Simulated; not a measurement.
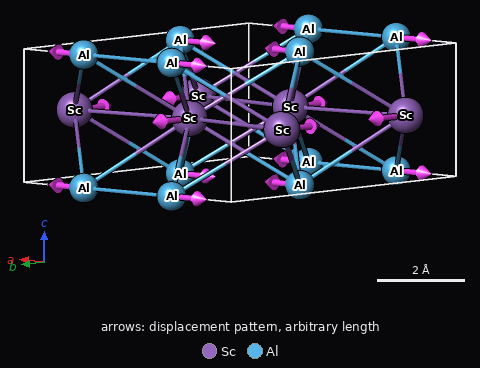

The lowest optical mode of crystalline ScAl (a generated structure), space group Cmmm (No. 65), at the zone centre. Displacements are drawn as pink arrows; their common scale and sign are arbitrary. The picture is a ball-and-stick view of the conventional cell (2 times the calculation's cell), seen from a free direction. Lengths and directions refer to the drawn axes.

Method: DFT PBE, scalar-relativistic, plane waves, PAW.

Input file:
```yaml
crystal:
  lattice:
    - [3.2582779309, -3.867708473, 0.0]
    - [3.2582779309, 3.867708473, 0.0]
    - [0.0, 0.0, 3.1126864197]
  atoms:
    - { symbol: Sc, position: [0.2245918933, 0.7754081067, 0.5] }
    - { symbol: Sc, position: [0.7754081067, 0.2245918933, 0.5] }
    - { symbol: Al, position: [0.7115825276, 0.7115825276, 0.0] }
    - { symbol: Al, position: [0.2884174724, 0.2884174724, 0.0] }
basis:
  ecutwfc: 420
kpoints:
  mp_grid: { grid: [10, 10, 14] }
hamiltonian:
  xc: pbe
scf:
  occupations: { method: fermi_dirac, width: 0.15 }
output:
  eigenvalues: true
phonons:
  method: dfpt
  eigenvectors: true
  qmesh: [2, 2, 2]
  temperatures: { t_max: 1000, t_step: 100 }
  qpath:
    path:
      - [[0.0, 0.0, 0.0], [-0.5, 0.5, 0.0], [-0.42742254, 0.57257746, 0.0]]
      - [[0.42742254, 0.42742254, 0.0], [0.0, 0.0, 0.0], [0.0, 0.0, 0.5], [0.42742254, 0.42742254, 0.5]]
      - [[-0.42742254, 0.57257746, 0.5], [-0.5, 0.5, 0.5], [-0.5, 0.5, 0.0]]
      - [[0.0, 0.0, 0.0], [0.0, 0.5, 0.0], [0.0, 0.5, 0.5], [0.0, 0.0, 0.5], [-0.5, 0.5, 0.5]]
    npoints: 8
```

Launched with:
```bash
dft run input.yaml --threads 1 --pin off --max-ram 2560MiB --backend cpu --events-out ev --progress --plain --runs-dir out
```

The frequencies depend somewhat on the k-mesh and the smearing.

Is this crystal at a minimum with respect to the drawn distortion?

Answer. Yes: this softest mode has a real frequency, and so have all others here. That speaks for this wave vector alone: the rest of the zone isn't judged here. This is the A_g mode at 121 cm⁻¹, the lowest optical level, Raman-active by symmetry. Atoms of one kind move against one another, with no net shift of any sublattice; the kinetic energy is shared as Sc 68 %, Al 32 %.

The PBE phonon run behind this took 25 min of wall time on one thread of AMD EPYC 7R43 (Zen 3), with a peak memory of 1.6 GiB. The host was shared with other jobs. The program was a development build.
